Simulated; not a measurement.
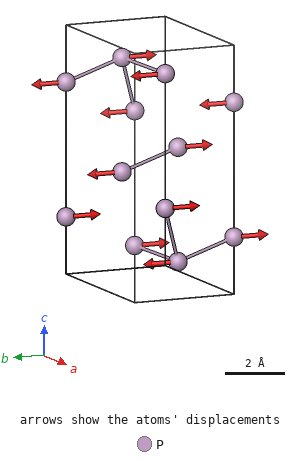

One vibrational mode of crystalline P (a generated structure) at the zone centre. The red arrows are the displacements of the atoms (eigenvector over the root of the mass), of arbitrary overall length and sign. The picture is a ball-and-stick view of the conventional cell (3 times the calculation's cell), seen from a free direction. Lengths and directions refer to the drawn axes.

Computed with an electronic-structure code, DFT PBE, scalar-relativistic, plane waves, PAW. (plane-wave cutoff 420 eV; k-point mesh 20 × 20 × 18; occupations fermi dirac; smearing width 0.15 eV; no spin polarisation)

The frequencies depend somewhat on the k-mesh and the smearing.

**Give the symmetry, activity and frequency of this mode.**

This is the E_g mode (doubly degenerate; one member of the set is drawn) at 7.87 THz, the lowest optical level, Raman-active by symmetry. All motion is along b; atoms of one kind move against one another, with no net shift of their sublattice; it stretches short P–P bonds (2.32 Å).

The PBE phonon run behind this took 2.6 min of wall time on one thread of Arm Neoverse V1, with a peak memory of 1.7 GiB. Command: `dft run input.yaml --threads 1 --pin off --max-ram 2560MiB --backend cpu --events-out ev --progress --plain --runs-dir out`. The host was shared, and the program was a development build.
